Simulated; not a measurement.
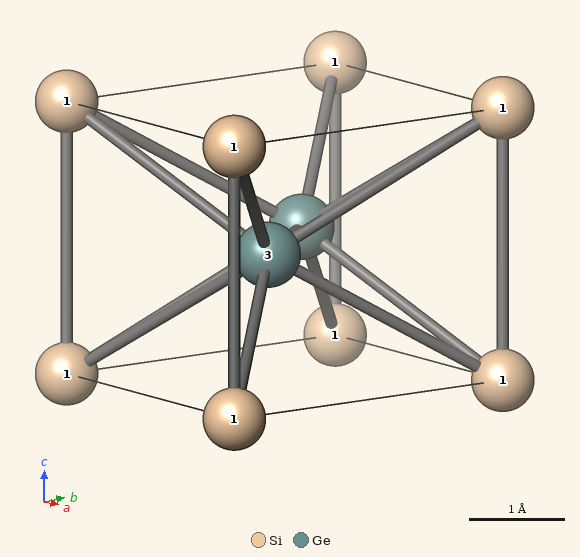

Starting structure of crystalline SiGe$_{2}$ (a generated structure, set up in P6/mmm) (coarse preliminary run). The picture is a ball-and-stick view of the cell of the calculation, seen slightly off an axis.

All numbers below come from an electronic-structure code, DFT PBE, scalar-relativistic, plane waves, PAW.

The input:
```yaml
crystal:
  lattice:
    - [4.6638615844, 0.0, 0.0]
    - [-2.3319307922, 4.0390226118, 0.0]
    - [0.0, 0.0, 2.9057959336]
  atoms:
    - { symbol: Si, position: [0.0, 0.0, 0.0] }
    - { symbol: Ge, position: [0.3333333333, 0.6666666667, 0.5] }
    - { symbol: Ge, position: [0.6666666667, 0.3333333333, 0.5] }
basis:
  ecutwfc: 420
kpoints:
  mp_grid: { grid: [6, 6, 6] }
hamiltonian:
  xc: pbe
scf:
  occupations: { method: gaussian, width: 0.1 }
  lower_state_search: "off"
output:
  forces: true
  stress: true
  eigenvalues: true
relax:
  adjacent_minimum: "off"
  f_tol: 0.04
  max_steps: 70
  cell: { stress_tol: 0.4 }
```

Run as
```bash
dft run input.yaml --threads 1 --pin off --max-ram 2560MiB --backend cpu --events-out ev --progress --plain --runs-dir out
```

Question: What does the optimiser find from here?

Answer: After 2 accepted moves (4 points after the start) the energy has fallen by 0.153 eV per cell of the calculation. All forces vanish by symmetry, so only the cell relaxes. Pressure: 0.77 GPa at the start and 0.28 GPa at the end. The line search rejected the trial step at point 2 of the run, counted from 0. The SCF was repeated once at an unchanged geometry on a basis and grid sized afresh for the cell, which shifted the energy by less than 0.05 meV per cell of the calculation at most. No atom moves by more than 0.005 Å relative to the cell. The drawn cell changes as follows: a = b 4.664 → 4.777 Å (+2.4 %), c 2.906 → 2.735 Å (−5.9 %); the volume changes by −1.3 %. Near-neighbour distances that change, for instance: Si1–Si1 2.906 → 2.735 Å, Ge2–Ge2 2.906 → 2.735 Å, Ge2–Ge3 2.693 → 2.758 Å, Si1–Ge2 3.060 → 3.078 Å. The space group stays P6/mmm (No. 191). Cost: 9.3 s on 1 thread of Arm Neoverse V1, with other jobs on the host, peak memory 0.33 GiB.

Step by step:

| step | E − E(0), meV/atom | pressure, GPa | volume, Å³/atom | note |
| --- | --- | --- | --- | --- |
| 0 | 0.00 | 0.77 | 18.246 |  |
| 1 | -50.13 | -0.51 | 18.242 |  |
| 2 | -49.23 | 0.34 | 17.940 | rejected |
| 3 | -51.13 | 0.28 | 18.015 |  |
| 4 | -51.12 | 0.28 | 18.015 | same geometry, new basis |

The structure at the end:

```
CELL_PARAMETERS angstrom
4.77676 0.00000 0.00000
-2.38838 4.13680 0.00000
0.00000 0.00000 2.73505
ATOMIC_POSITIONS crystal
Si 0.00000 0.00000 0.00000
Ge 0.33333 0.66667 0.50000
Ge 0.66667 0.33333 0.50000
```

After the run, drawn alike:

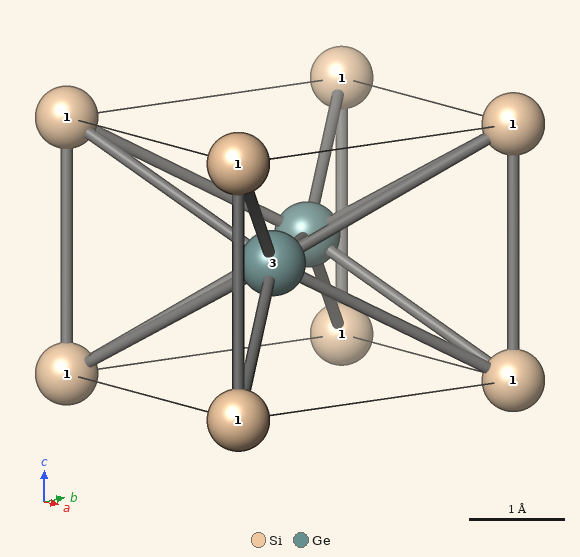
